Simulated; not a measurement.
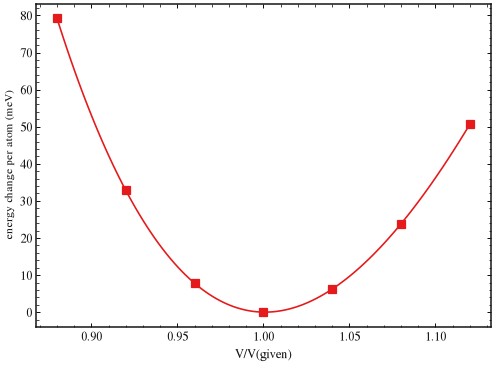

The plot gives the computed energy change per atom against V/V(given).

How it was computed, with an electronic-structure code: plane-wave DFT, scalar-relativistic PAW made under PBE with cores redone for the functional, no dispersion; the given relaxed cell is scaled uniformly, energy at zero smearing counts from the unscaled cell, pressure at the given Fermi-Dirac smearing is positive in compression. Level: LDA, no spin polarisation.

### For which of these solids was it computed?
A. Te, Fd-3m (No. 227), 42.9 Å³/atom
B. Mn, P6_3/mmc (No. 194), 10.1 Å³/atom
C. Ir, Fd-3m (No. 227), 20.5 Å³/atom

A, Te: energy change per atom from 0.00 meV to 79.22 meV, V0 42.91 Å³/atom, B0 32.5 GPa. The others give: Mn, energy change per atom from 0 meV to 183 meV, V0 10.04 Å³/atom, B0 332 GPa; Ir, energy change per atom from 0 meV to 251 meV, V0 20.5 Å³/atom, B0 218 GPa.

For Mn, limits of the calculation: held non-magnetic: a magnetic state may lie lower.

Cost: 21 timed runs behind this (inputs of 2 to 4 atoms) took 0.57 to 11 s of wall time each (median 1.4 s), on 2 threads of Arm Neoverse N1 or Arm Neoverse V2 (where recorded). Some hosts were shared, and the program was a development build.
